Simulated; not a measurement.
Geometry relaxation, with input and output: SnO₂ (part 2 of 2)

SnO₂ (6 atoms in the cell); DFT r2SCAN, scalar-relativistic, plane waves, PAW, no spin polarisation; cutoff 500 eV, 6×6×10 k-mesh, Gaussian smearing of 0.05 eV. It belongs to a series of runs on one base structure; here: volume × 1.040.

Geometry of the input (Å; fractional positions):
```
4.8305  0.0000  0.0000
0.0000  4.8305  0.0000
0.0000  0.0000  3.2326
Sn 0.0000  0.0000  0.0000
Sn 0.5000  0.5000  0.5000
O  0.3063  0.3063  0.0000
O  0.8063  0.1937  0.5000
O  0.1937  0.8063  0.5000
O  0.6937  0.6937  0.0000
```

```
basis re-selected at this cell: Δ(F+E_penalty+E_count) = +5.904e-6 eV, ΔP = +0.000 GPa vs the last step (what re-selecting the basis moved, of the pressure what is left beyond the Pulay correction that the steps carried, after the strain that the cell walked since its last selection, with what the two solves' SCF thresholds leave and, on support functions, any second-order correction that the steps lacked; it is no measure of the basis error at this ecutwfc). This SCF's stress stands 6.78e-3 GPa from its target on what of the cell is left free (relax.cell.stress_tol is 1.00e-1 GPa) and its largest allowed force component is 1.11e-4 eV/Å (relax.f_tol is 1.00e-2 eV/Å): within both
SCF converged after 4 iterations
Free energy (F): -14352.359826 eV
Harris-Foulkes:  -14352.359826 eV  (|F-HF|=2.00e-11)
Internal energy: -14352.359826 eV  (E = F + TS)
E sigma→0 (E₀):  -14352.359826 eV
Fermi energy:    8.984261 eV
--- Per-component energies (eV) ---
  E_band       = -194.684313
  E_kinetic    = 1080.614844
  E_local      = -2971.508370  (includes V_loc(G=0)·N_el)
  E_nonlocal   = 130.824644
  E_hartree    = 1531.261588
  E_xc         = -1034.498102
  E_vxc        = -620.974110  (∫ρ·V_xc dr)
  E_paw        = -8984.843168  (= ΣΔE_a)
  E_vpaw       = -915.520438  (= ΣTr[D̂ρ^β])
  E_aug_tail   = 0.004005  (compensation charges beyond the density's cutoff)
  E_vtau       = 39.351797  (kinetic-family band-sum trace: ∫τ·v_τ [+ j·A + Jᵃ·Aᵃ] dr)
  E_ewald      = -4105.558143
  E_core_change = 1.342876  (= ΣΔE_core)
  E_smearing   = -0.000000  (= −TS)
  E_closure    = 0.000000  (closes the sum)
  Σ components = -14352.359826   (vs F -14352.359826, Δ=0.00e0)
--- Forces (eV/Å), atoms counted from 1 ---
  atom   1  Sn    -0.00000000     0.00000000     0.00000000
  atom   2  Sn     0.00000000    -0.00000000     0.00000000
  atom   3  O      0.00011146     0.00011146    -0.00000000
  atom   4  O      0.00011146    -0.00011146     0.00000000
  atom   5  O     -0.00011146     0.00011146    -0.00000000
  atom   6  O     -0.00011146    -0.00011146     0.00000000
  max |Σ_I F_I| component: 1.73e-18 eV/Å
--- Stress (GPa, compression-positive) ---
       -7.191018      -0.000000       0.000000
       -0.000000      -7.191018       0.000000
        0.000000       0.000000      -7.180849
  P = ⅓ Tr σ = -7.1876 GPa (-71.876 kbar)
--- Band table (eV; the first three rows and the last of 60) ---
  k-point 0: bands = ["-13.3917", "-12.6263", "-12.3738", "-12.3550", "-12.3550", "-12.2786", "-12.2522", "-12.1834", "-12.1498", "-12.1498", "-11.2065", "-9.6093", "-9.6093", "-7.9283", "0.4050", "4.4034", "4.4034", "4.5744", "5.3385", "6.3440", "6.3689", "7.1096", "7.1096", "7.5603", "7.5603", "8.3023", "9.6663", "14.7950", "15.1971", "15.1971", "19.2340", "19.5456"]
  k-point 1: bands = ["-13.3449", "-12.5707", "-12.4591", "-12.4591", "-12.3582", "-12.2870", "-12.2489", "-12.1835", "-12.1619", "-12.1619", "-11.1615", "-9.4476", "-9.4476", "-7.9994", "0.4099", "4.4769", "4.4937", "4.4937", "5.4033", "5.6816", "6.2818", "6.7364", "6.7364", "7.5907", "7.5907", "8.2249", "10.3374", "14.9980", "15.6208", "15.6208", "18.5338", "20.1922"]
  k-point 2: bands = ["-13.2151", "-12.6973", "-12.6973", "-12.4424", "-12.3147", "-12.3064", "-12.2397", "-12.1865", "-12.1865", "-12.1842", "-11.0087", "-9.0605", "-9.0605", "-8.2173", "0.4402", "4.2885", "4.4589", "4.7374", "4.7374", "5.5940", "5.9670", "5.9670", "5.9931", "7.5492", "7.5492", "8.0005", "11.6101", "15.3899", "16.6578", "16.6578", "17.8735", "20.6445"]
  k-point 59: bands = ["-13.1844", "-13.1844", "-12.6648", "-12.6648", "-12.2456", "-12.2456", "-12.1964", "-12.1964", "-12.1493", "-12.1493", "-9.5329", "-9.5329", "-8.2237", "-8.2237", "0.6455", "0.6455", "3.5148", "3.5148", "5.8505", "5.8505", "5.8948", "5.8948", "7.3723", "7.3723", "7.4868", "7.4868", "13.4420", "13.4420", "17.6991", "17.6991", "19.9044", "19.9044"]
--- Relaxed structure (4 steps of the walk, 4 accepted, 1 SCFs on fresh bases) ---
  F+E_penalty+E_count = -14352.35982608 eV   max|allowed force component| = 1.115e-4 eV/Å   (the final SCF, on the basis selected at the relaxed cell)
  cell:  # Å, volume = 75.4306 Å³
    - [4.838707379012677, 1.6513825615085043e-33, -2.036705159193822e-33]
    - [1.6513825615085043e-33, 4.838707379012677, -1.2110138784395698e-33]
    - [-1.3629826517349736e-33, -8.104221172478221e-34, 3.2217268048563708]
  atoms:
    - { symbol: Sn, position: [3.7407952229089716e-20, 2.8055964171817296e-20, 1.5807732743855292e-35] }
    - { symbol: Sn, position: [0.5, 0.5, 0.49999999999999994] }
    - { symbol: O, position: [0.3068154536386668, 0.3068154536386668, -1.8119408356510558e-34] }
    - { symbol: O, position: [0.8068154536386669, 0.1931845463613332, 0.49999999999999994] }
    - { symbol: O, position: [0.1931845463613332, 0.8068154536386669, 0.49999999999999994] }
    - { symbol: O, position: [0.6931845463613332, 0.6931845463613332, 1.986133165721942e-34] }
```

Trajectory as extended XYZ (Å, eV, eV/Å), 5 frames, from step=1 to step=5
```
6
Lattice="4.8305 0.0000 0.0000 0.0000 4.8305 0.0000 0.0000 0.0000 3.2326" Properties=species:S:1:pos:R:3:forces:R:3 step=1 energy=-14352.35846 pressure_GPa=-7.50
Sn    0.0000    0.0000    0.0000    0.0000   0.0000   0.0000
Sn    2.4153    2.4153    1.6163    0.0000   0.0000   0.0000
O     1.4797    1.4797    0.0000    0.0508   0.0508   0.0000
O     3.8950    0.9356    1.6163    0.0508  -0.0508   0.0000
O     0.9356    3.8950    1.6163   -0.0508   0.0508   0.0000
O     3.3508    3.3508    0.0000   -0.0508  -0.0508   0.0000
6
Lattice="4.8364 0.0000 0.0000 0.0000 4.8364 0.0000 0.0000 0.0000 3.2248" Properties=species:S:1:pos:R:3:forces:R:3 step=2 energy=-14352.35939 pressure_GPa=-7.35
Sn    0.0000    0.0000    0.0000    0.0000   0.0000   0.0000
Sn    2.4182    2.4182    1.6124    0.0000   0.0000   0.0000
O     1.4818    1.4818    0.0000    0.0430   0.0430   0.0000
O     3.9000    0.9364    1.6124    0.0430  -0.0430   0.0000
O     0.9364    3.9000    1.6124   -0.0430   0.0430   0.0000
O     3.3546    3.3546    0.0000   -0.0430  -0.0430   0.0000
6
Lattice="4.8384 0.0000 0.0000 0.0000 4.8384 0.0000 0.0000 0.0000 3.2222" Properties=species:S:1:pos:R:3:forces:R:3 step=3 energy=-14352.35978 pressure_GPa=-7.16
Sn    0.0000    0.0000    0.0000    0.0000   0.0000   0.0000
Sn    2.4192    2.4192    1.6111    0.0000   0.0000   0.0000
O     1.4853    1.4853    0.0000   -0.0154  -0.0154   0.0000
O     3.9045    0.9339    1.6111   -0.0154   0.0154   0.0000
O     0.9339    3.9045    1.6111    0.0154  -0.0154   0.0000
O     3.3531    3.3531    0.0000    0.0154   0.0154   0.0000
6
Lattice="4.8387 0.0000 0.0000 0.0000 4.8387 0.0000 0.0000 0.0000 3.2217" Properties=species:S:1:pos:R:3:forces:R:3 step=4 energy=-14352.35983 pressure_GPa=-7.19
Sn    0.0000    0.0000    0.0000    0.0000   0.0000   0.0000
Sn    2.4194    2.4194    1.6109    0.0000   0.0000   0.0000
O     1.4846    1.4846    0.0000    0.0001   0.0001   0.0000
O     3.9039    0.9348    1.6109    0.0001  -0.0001   0.0000
O     0.9348    3.9039    1.6109   -0.0001   0.0001   0.0000
O     3.3541    3.3541    0.0000   -0.0001  -0.0001   0.0000
6
Lattice="4.8387 0.0000 0.0000 0.0000 4.8387 0.0000 0.0000 0.0000 3.2217" Properties=species:S:1:pos:R:3:forces:R:3 step=5 energy=-14352.35983 pressure_GPa=-7.19
Sn    0.0000    0.0000    0.0000    0.0000   0.0000   0.0000
Sn    2.4194    2.4194    1.6109    0.0000   0.0000   0.0000
O     1.4846    1.4846    0.0000    0.0001   0.0001   0.0000
O     3.9039    0.9348    1.6109    0.0001  -0.0001   0.0000
O     0.9348    3.9039    1.6109   -0.0001   0.0001   0.0000
O     3.3541    3.3541    0.0000   -0.0001  -0.0001   0.0000
```

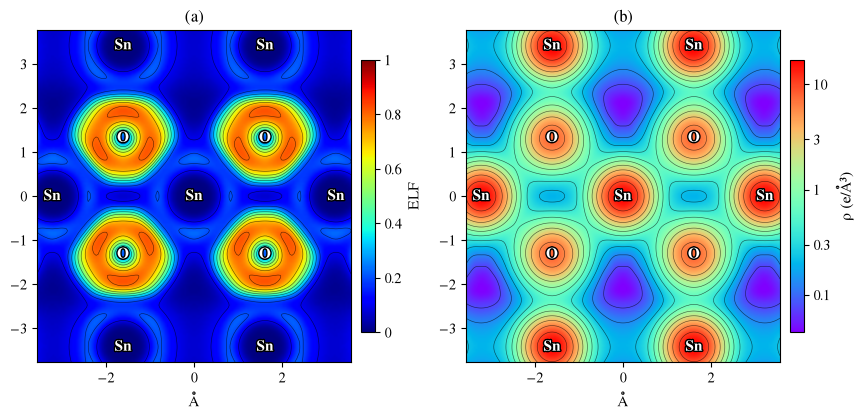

**Figure 1.** (a) ELF; (b) valence electron density on the (110) plane of the conventional cell. Sn–O (2.08 Å): the density is about 0.63 e/Å³ at the midpoint; the ELF is about 0.25 at the midpoint. Away from the nuclei the density in this plane falls to 0.04 e/Å³ at its lowest. The plotted fields are those of the smooth pseudo-waves, so they aren't physical inside the PAW spheres.

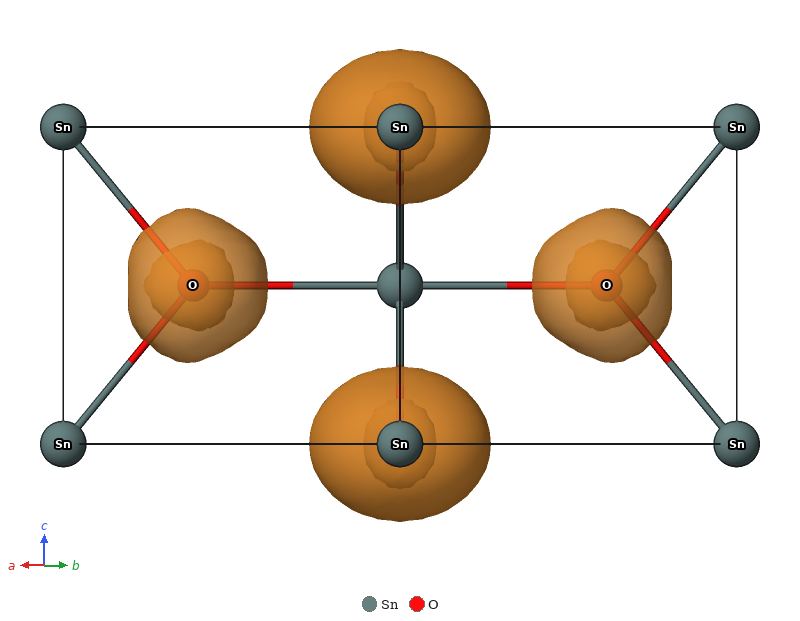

**Figure 2.** Isosurface of the electron localisation function at 0.75 (orange), seen along [110]. Only the valence region is drawn (cores and ρ < 0.01 e/Å³ removed). Sticks mark near contacts. The outline is the cell set on symmetry axes. Profiles from the grid: Sn–O (2.08 Å): the ELF is about 0.25 at the midpoint.

Results in brief

| quantity | value |
| --- | --- |
| outcome | converged |
| space group (tolerance 0.01 Å) | P4₂/mnm (136) |
| electrons treated | 52 |
| free energy | −14352.3598 eV |
| Fermi energy | 8.984 eV |
| gap on the k-point mesh | 1.36 eV |
| pressure | −7.19 GPa |
| final volume | 75.43 Å³ |
| largest force (length of the vector) at the end | under 0.001 eV/Å |
| final cell | a = 4.839 Å, b = 4.839 Å, c = 3.222 Å, α = 90.00°, β = 90.00°, γ = 90.00° |
| wall time | 20 s (CPU time 71 s) |
| peak memory | 0.68 GiB |

The cell is under a tension of 7.2 GPa at this level, so it is not at its volume of zero pressure.

Hardware: 4 threads of Intel Xeon Platinum 8488C (Sapphire Rapids). The host was shared, and the program was a development build.
